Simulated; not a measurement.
```cif
data_structure
_symmetry_space_group_name_H-M 'P 1'
_symmetry_Int_Tables_number 1
_cell_length_a 3.9729
_cell_length_b 3.9729
_cell_length_c 5.5900
_cell_angle_alpha 90.000
_cell_angle_beta 90.000
_cell_angle_gamma 90.000
_cell_volume 88.23
loop_
_atom_site_label
_atom_site_type_symbol
_atom_site_fract_x
_atom_site_fract_y
_atom_site_fract_z
_atom_site_occupancy
Cl1 Cl 0.00000 0.00000 0.00000 1
Ag1 Ag 0.00000 0.00000 0.50000 1
Br1 Br 0.50000 0.50000 0.50000 1
Ag2 Ag 0.50000 0.50000 0.00000 1
```

Space group P4/mmm; started from the ordered alloy on rocksalt lattice prototype, which need not be the ambient phase; changed on purpose from its base cell (hydrostatic strain -1.1%); computed pressure about 3 GPa in this cell.

Theory: DFT, HSE06, plane waves, PAW.

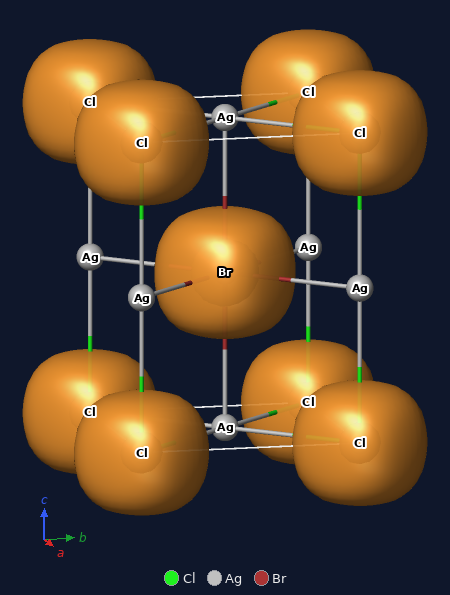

Ag2BrCl. Isosurface of the electron localisation function at 0.65 (orange), seen slightly off an axis. Core shells and regions of very low density are left out. Sticks mark near contacts.

In a PAW calculation such maps are meaningful between the atoms, not at the nuclei.

### What do the ELF domains correspond to?

The ELF exceeds this value in one region wrapped around Br (its valence shell) and one region wrapped around Cl (its valence shell), counted in one cell of 4 atoms. Regions shared between cells count once. Along the contacts the grid gives the following. Ag–Cl (2.79 Å): the ELF peaks at about 0.85 in the valence shell of Cl, 0.8 Å from its nucleus, and drops to about 0.10 between the two atoms (no localised pair shows between them). Ag–Br (2.79 Å): the ELF is about 0.20 at the midpoint.

### Does the calculation make it a metal, or give it a gap?

It is gapped, with a Kohn–Sham gap of 1.9 eV on the k-point mesh, an upper bound to the gap of this method.

Timing: the HSE06 single point behind this (4 atoms in its input) took 41 s of wall time on 4 threads of Arm Neoverse V2. The command was `dft run input.yaml --threads 4 --pin off --max-ram 3686MiB --backend cpu --events-out ev --progress --plain --runs-dir out`. The host was shared with other jobs. The program was a development build.
